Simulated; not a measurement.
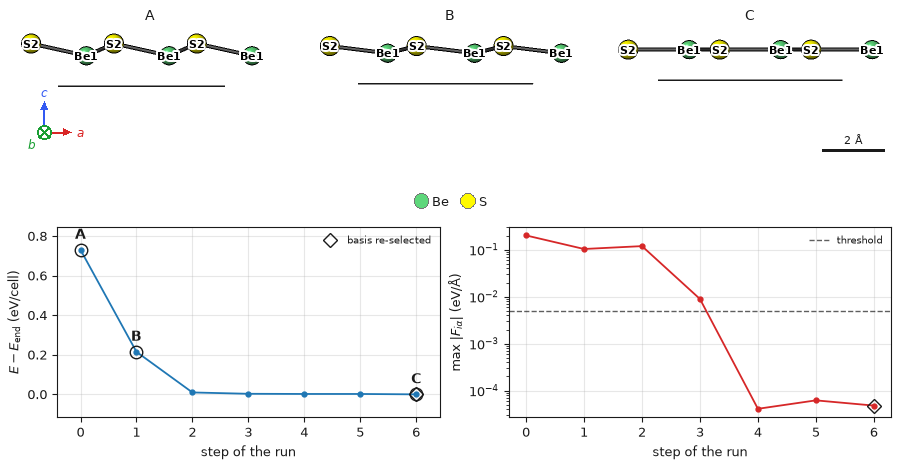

Frames of a relaxation of a slab of composition BeS, marked on the history of the run. Style: ball-and-stick. Shown: the 2 × 2 repeat of the cell, outlined in the plane, without the vacuum, along the b axis.

The calculation used DFT, PBE, plane waves, PAW. Set-up: plane-wave cutoff 420 eV; k-point mesh 12 × 12 × 1; occupations fermi dirac; smearing width 0.02 eV; no spin polarisation; cell and atoms relaxed; force threshold 0.005 eV/Å.

**Describe the path.**

Over 5 accepted moves (6 points after the start) the energy falls by 0.730 eV per cell of the calculation. Largest force component: 0.2 eV/Å at the start, under 0.0001 eV/Å at the end. At 1 point the geometry stayed and the basis and grid were re-selected for the new cell (energy shift of 1.9 meV per cell of the calculation at most each time). The largest moves relative to the cell and the layer's centre, 0.20 Å, are those of Be1 and S2. Be1 goes along the normal (+c). Largest moves by element: Be 0.20 Å, S 0.20 Å. In the plane the drawn cell goes a 6.255 → 6.907 Å (+10.4 %), b 6.255 → 6.907 Å (+10.4 %). Some distances before and after: Be1–S2 1.849 → 1.994 Å. Among the angles between lasting bonds that change: Be1–S2–Be1 115.5° → 120.0°, S2–Be1–S2 115.5° → 120.0°. The program noted that it reset the height of the cell. Energy changes below include the shifts from bases selected anew. From step 0 to 1: Be and S atoms move most (0.08 Å), energy −0.515 eV per cell of the calculation. From step 1 to 6: Be and S atoms move most (0.12 Å), energy −0.215 eV per cell of the calculation.

Timing: the PBE relaxation behind this (2 atoms in its input) needed 28 s on one NVIDIA H100 GPU, with 2 threads of AMD EPYC 7R13 (Zen 3). The host was shared, and the program was a development build.
